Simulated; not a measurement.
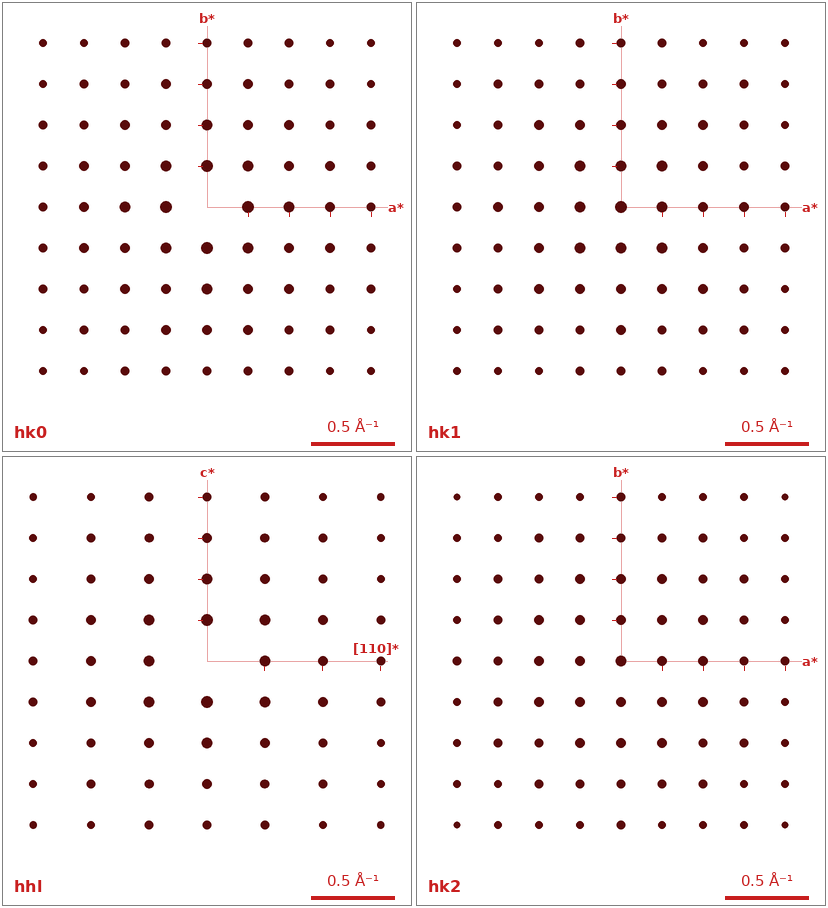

Four undistorted layers of reciprocal space, calculated for a single crystal (X-rays, kinematic |F|², B = 0.5 Å²). Tick marks count the reciprocal lattice steps of the conventional cell along each axis.

**Read the reciprocal cell and give the direct cell.**

a* = 0.247, b* = 0.247, c* = 0.247 Å⁻¹; the cell is cubic with a = 4.04 Å.

**Which reflection conditions do the layers show?**

Reflections are present only under these conditions. hkl: no condition; hk0: no condition; hhl: no condition; h00: no condition. The lattice is primitive (P).

**Which space groups fit?**

The intensities have Laue symmetry m-3m (the hk0 layer shows 4mm, hk1 shows 4mm). With these conditions the candidates are P432 (No. 207), P-43m (No. 215), Pm-3m (No. 221). Diffraction geometry alone does not choose among them; the structure has Pm-3m. The compound is Ba. Structure: the geometry relaxed with DFT, revPBE, plane waves (420 eV) with PAW, scalar-relativistic; the starting structure was generated, so it need not be a known form of this composition.

Cost: the revPBE relaxation behind this took 3.1 s of wall time on 2 threads (processor not recorded). The program was a development build.
